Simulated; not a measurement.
System: CdI2-type ZrS₂, space group P-3m1, 3 atoms in the cell, relaxed with r2SCAN+rVV10; a = 3.674 Å, c = 5.857 Å (hexagonal axes). Starting point: PBE, built-in PAW set, no spin polarisation, no spin-orbit coupling, 6×6×2 k mesh, 420 eV cutoff, fixed occupations. Many-body step: G0W0 with empty bands 204, screening cutoff 120 eV and frequency treatment contour deformation.

In PBE the smallest gap over these k points is 0.88 eV, with direct gaps of 1.49 eV at Γ, 1.68 eV at L and 1.77 eV at A.

Question: What does G0W0 give?

Answer: Over the k points that were corrected, the smallest gap goes from 0.88 eV in PBE (Γ to L) to 1.73 eV in G0W0 (Γ to L), a change of +0.85 eV (+97 %). Counted from the valence top, the lowest empty level moves by +0.99 eV at Γ, +0.85 eV at L and +0.98 eV at A; over the 11 points that were corrected the shifts run from +0.83 to +0.99 eV: a spread of 0.16 eV on a mean of 0.91 eV, so one scissor shift describes this level only roughly. Only two empty levels a point were corrected, so a higher one could drop under them. Down to 1.9 eV under the top, the filled levels keep their depth under the top to within 0.08 eV.

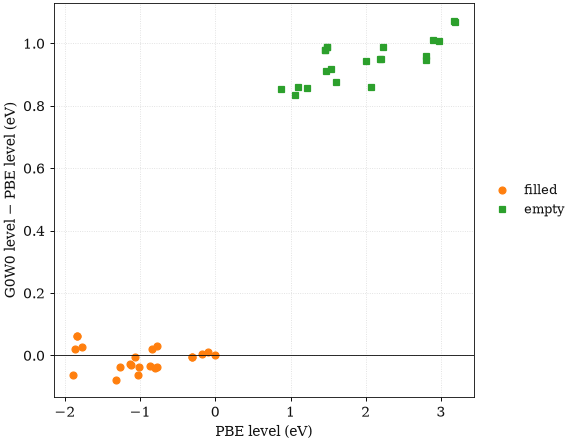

Change of each level from PBE to G0W0 against its PBE energy, both sets counted from their own valence top.

```csv
k point,PBE direct gap (eV),G0W0 direct gap (eV)
Γ,1.49,2.48
L,1.68,2.58
A,1.77,2.75
```

The k mesh is coarse (spacing up to 0.54 Å⁻¹), so the values aren't converged. Bands, cutoffs and mesh are finite, so these values aren't at the basis limit.

The run behind this (3 atoms in its input) took 70 s (wall time) on 2 threads of Arm Neoverse V1, with a peak memory of 0.53 GiB. Launch command: `dft run input.yaml --threads 2 --pin off --max-ram 2211MiB --backend cpu --events-out ev --progress --plain --runs-dir out`. The host was shared, so the time is rough. The program was a development build.
